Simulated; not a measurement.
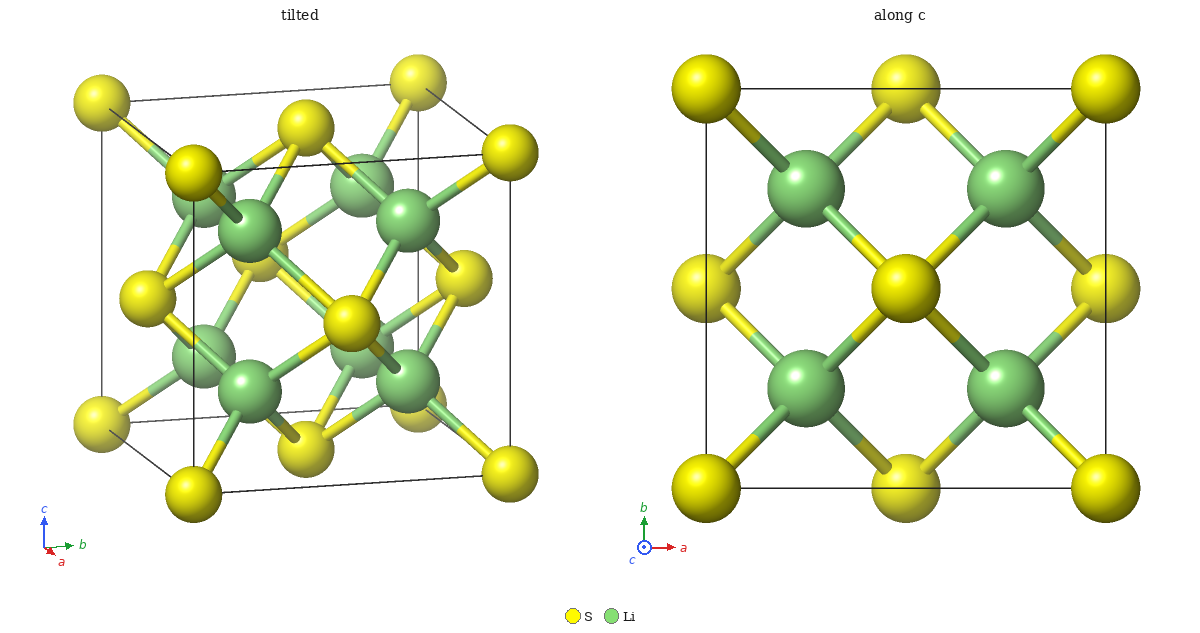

Ball-and-stick representation of a periodic structure, projected slightly off an axis and along the c axis. The parallelepiped is the conventional unit cell.

Li2S, space group Fm-3m (No. 225), a = 5.69 Å, b = 5.69 Å, c = 5.69 Å, α = 90.00°, β = 90.00°, γ = 90.00°.

Level of theory and settings: unnamed code, G0W0 on PBE, plane waves, PAW, a cutoff energy of 420 eV, k-points about 0.48 Å⁻¹ apart, no spin polarisation.

Q: Predict the gap.

A: An insulator with a GW gap of 4.93 eV on the k-mesh; by the Kohn–Sham levels that the GW step starts from, with a gap of 3.38 eV, indirect; the smallest direct gap is 4.28 eV.

Source of the structure: a structure type filled with these elements by a generator (whether the compound takes this form wasn't checked). Earlier steps of the study may have refined or changed the cell and positions. An electronic-structure calculation with the program was run on it.

Run time: the run behind this (3 atoms in its input) took 6.8 s of wall time on 2 threads of Intel Xeon 6975P-C (Granite Rapids), with a peak memory of 0.45 GiB. The host was shared with other jobs. The program was a development build.
